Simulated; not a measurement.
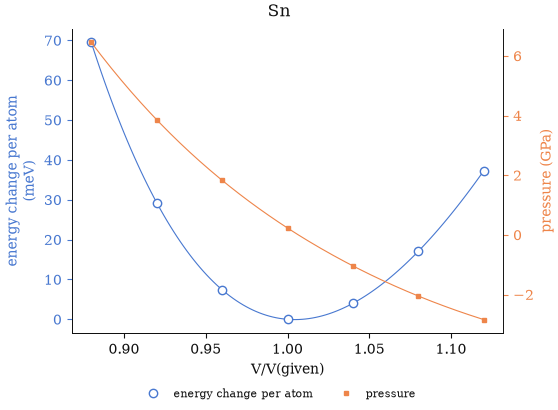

Computed with an electronic-structure code: plane-wave DFT, scalar-relativistic PAW made under PBE with cores redone for the functional, no dispersion; the given relaxed cell is scaled uniformly, energy at zero smearing counts from the unscaled cell, pressure at the given Fermi-Dirac smearing is positive in compression. Level: BLYP, no spin polarisation.

```tsv
setting	value
wave cutoff	420 eV
smearing width	0.1 eV
k mesh	16×16×16
```

Cell as given: a = 3.174 Å, b = 3.174 Å, c = 3.174 Å, α = 90.00°, β = 90.00°, γ = 90.00°; 1 atom.

Energy change per atom and pressure against V/V(given) for Sn, space group Pm-3m (No. 221).

V(given) is 31.97 Å³/atom.

A third-order Birch–Murnaghan fit gives V0 = 32.11 Å³/atom, B0 = 34.9 GPa and B′ = 4.9. The energy change per atom is 69.48 meV at V/V(given) 0.88 and 37.26 meV at 1.12; the lowest computed point is at V/V(given) 1.00 (0.00 meV), in a single well. The pressure falls from 6.45 GPa at V/V(given) 0.88 to −2.84 GPa at 1.12, and changes sign near 1.01.

Time and hardware: 7 timed runs behind this (BLYP equation of state) took 2.3 to 3.7 s of wall time each (median 2.7 s), on 2 threads (processor not recorded). The program was a development build.
